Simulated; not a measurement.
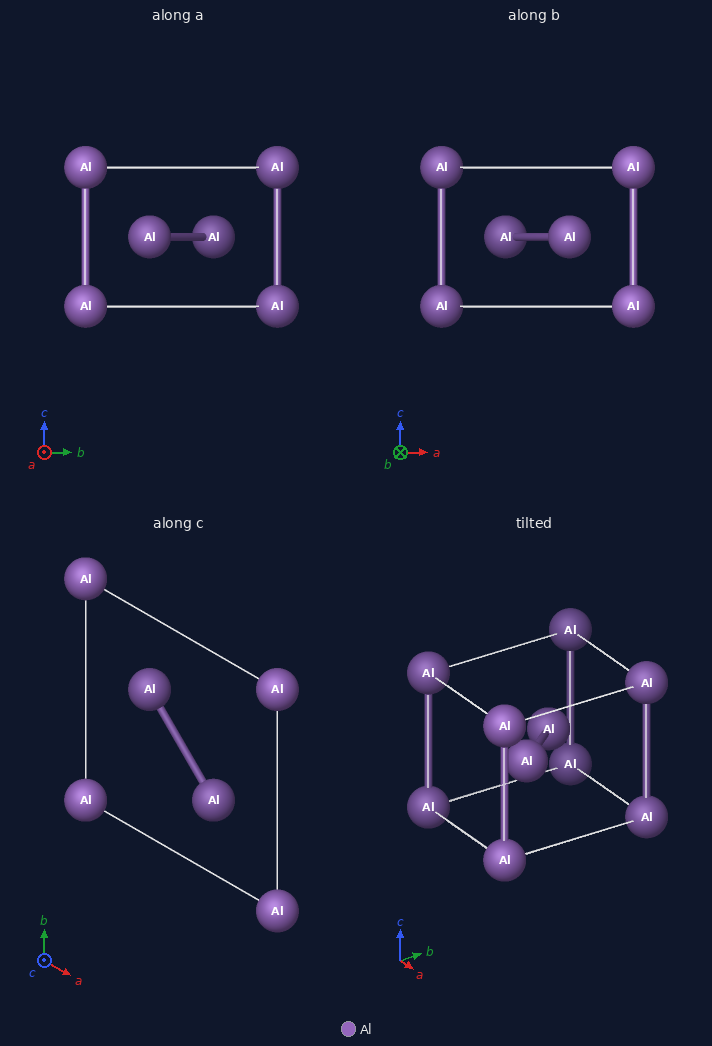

The image is a ball-and-stick drawing of a crystal, viewed along the a axis, along the b axis, along the c axis and slightly off an axis. Thin lines show the conventional unit cell, with boundary atoms drawn in all their periodic places.

Lattice parameters: a = 4.6751 Å, b = 4.6751 Å, c = 2.9312 Å, α = 90.000°, β = 90.000°, γ = 120.000°.

Put the structure into a CIF in P1 with every atom of the cell.

Answer.
```cif
data_structure
_symmetry_space_group_name_H-M 'P 1'
_symmetry_Int_Tables_number 1
_cell_length_a 4.6751
_cell_length_b 4.6751
_cell_length_c 2.9312
_cell_angle_alpha 90.000
_cell_angle_beta 90.000
_cell_angle_gamma 120.000
_cell_volume 55.48
loop_
_atom_site_label
_atom_site_type_symbol
_atom_site_fract_x
_atom_site_fract_y
_atom_site_fract_z
_atom_site_occupancy
Al1 Al 0.0000 0.0000 0.0000 1
Al2 Al 0.3333 0.6667 0.5000 1
Al3 Al 0.6667 0.3333 0.5000 1
```

The structure comes from a structure type filled with this element by a generator (whether the element takes this form wasn't checked). Earlier steps of the study may have refined or changed the cell and positions. It was the input of a calculation with the program.

The BLYP equation of state behind this (3 atoms in its input) took 1.4 s of wall time on 2 threads of Arm Neoverse V2. The host was shared, and the program was a development build.
